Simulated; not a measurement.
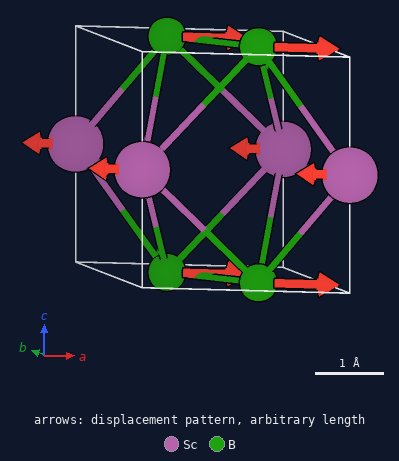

The lowest optical mode of a crystal of ScB$_{2}$ (a generated structure), space group P6/mmm (No. 191), at the zone centre. The red arrows are the displacements of the atoms (eigenvector over the root of the mass), of arbitrary overall length and sign. Style: ball-and-stick. Shown: the cell of the calculation, slightly off an axis.

Method: DFT PBE, scalar-relativistic, plane waves, PAW.

Input file:
```yaml
crystal:
  lattice:
    - [3.1419178396, 0.0, 0.0]
    - [-1.5709589198, 2.7209806657, 0.0]
    - [0.0, 0.0, 3.5272364937]
  atoms:
    - { symbol: Sc, position: [0.0, 0.0, 0.5] }
    - { symbol: B, position: [0.3333333333, 0.6666666667, 0.0] }
    - { symbol: B, position: [0.6666666667, 0.3333333333, 0.0] }
basis:
  ecutwfc: 420
kpoints:
  mp_grid: { grid: [18, 18, 14] }
hamiltonian:
  xc: pbe
scf:
  occupations: { method: fermi_dirac, width: 0.15 }
output:
  eigenvalues: true
phonons:
  method: dfpt
  eigenvectors: true
```

Launched with:
```bash
dft run input.yaml --threads 1 --pin off --max-ram 2048MiB --backend cpu --events-out ev --progress --plain --runs-dir out
```

The frequencies depend somewhat on the k-mesh and the smearing.

Is the structure stable against all modes at this point?

Yes: this softest mode has a real frequency, and so have all others here. That speaks for this wave vector alone: the rest of the zone isn't judged here. This is the E₁u mode (doubly degenerate; one member of the set is drawn) at 411 cm⁻¹, the lowest optical level, infrared-active by symmetry. The B sublattice moves against the Sc sublattice, along a; the kinetic energy is shared as B 68 %, Sc 32 %. In this calculation the crystal has no gap, so free carriers would screen its infrared response.

Timing: the PBE phonon run behind this needed 62 s on one thread of Intel Xeon 6975P-C (Granite Rapids), with a peak memory of 1.3 GiB. The host was shared, so the time is rough. The program was a development build.
